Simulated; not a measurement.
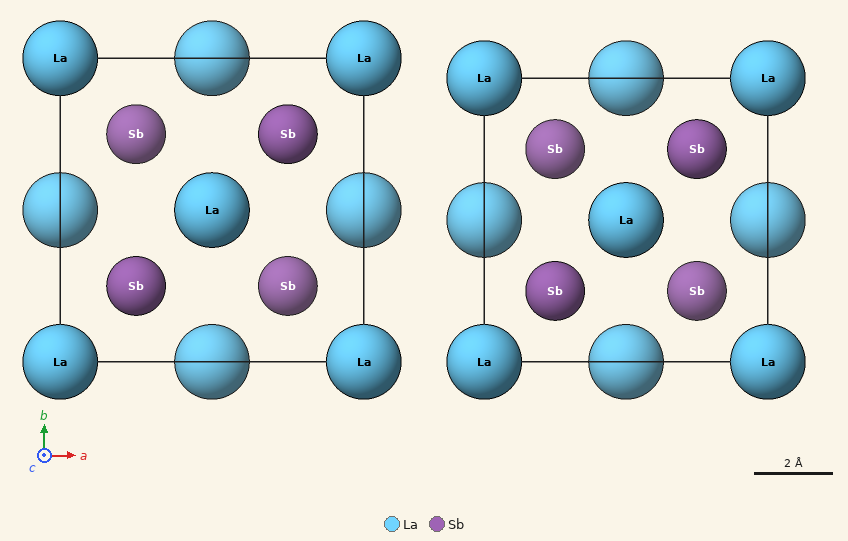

Two geometries of solid LaSb (built on the zincblende type), drawn at one scale. One is the start of a relaxation, the other its converged end. Style: spheres-only. Shown: the conventional cell (4 times the calculation's cell), along the c axis. Lengths and directions refer to the drawn axes.

Level of theory: DFT, PBE, plane waves, PAW. Set-up: plane-wave cutoff 420 eV; k-point mesh 6 × 6 × 6; occupations fermi dirac; smearing width 0.02 eV; no spin polarisation; cell and atoms relaxed; force threshold 0.005 eV/Å.

### Which geometry has the lower energy?

The right one is the relaxed one. No atom moves by more than 0.005 Å relative to the cell. The volume changes by −18.4 %, with a = b = c 7.793 → 7.283 Å (−6.6 %). Near-neighbour distances that change, for instance: La–Sb 3.375 → 3.153 Å. The space group stays F-43m (No. 216). After 4 accepted moves (5 points after the start) the energy has fallen by 0.353 eV per cell of the calculation. All forces vanish by symmetry, so only the cell relaxes. Pressure: −4.38 GPa at the start and 0.00 GPa at the end. The SCF was repeated once at an unchanged geometry on a basis and grid sized afresh for the cell, which shifted the energy by 1.3 meV per cell of the calculation at most. The run took about 17 core-seconds on a shared host.
